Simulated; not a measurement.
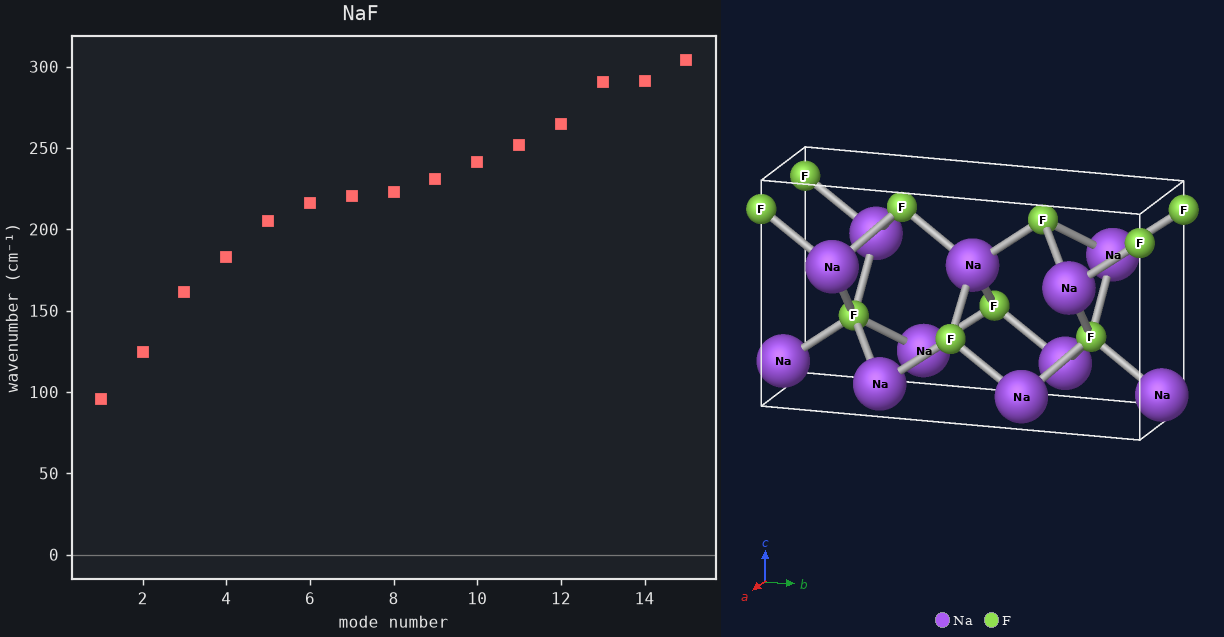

The plot gives the computed zone-centre optical phonon frequencies (the three acoustic modes are left out) for NaF, space group Amm2 (No. 38) (cell built by us, not taken from a database). The conventional cell is drawn beside the plot.

The given structure:
```
Na F
1.0
     5.63408    0.00000    0.02505
     0.00000    3.27874    0.00000
    -2.78789    0.00000    4.89795
Na F
3 3
Direct
  0.54086 0.50000 0.87414
  0.83412 0.00000 0.54181
  0.20850 0.00000 0.16741
  0.79418 0.00000 0.12756
  0.12483 0.50000 0.83090
  0.49752 0.50000 0.45818
```

Method: harmonic phonon frequencies at the zone centre with atoms at rest in the given cell, without the long-range term of polar modes, the three translations left out, imaginary frequencies are negative; plane waves with PAW datasets, Γ-centred k mesh. Level: PBE, no spin polarisation.

wave cutoff 420 eV; k mesh 6×8×6; occupations fixed; pressure 0 GPa; phonon method linear response.

### Is the structure dynamically stable by these modes?

No frequency is imaginary, so the structure is stable to these displacements (zone-boundary modes weren't tested here).

### Where does the highest mode lie?

The highest mode lies at 303.8 cm⁻¹ (without the field of polar modes).

The PBE phonon run behind this needed 15 min of wall time on one thread of Arm Neoverse V1, with a peak memory of 1.5 GiB. Launch command: `dft run input.yaml --threads 1 --pin off --max-ram 2560MiB --backend cpu --events-out ev --progress --plain --runs-dir out`. The host was shared, and the program was a development build.
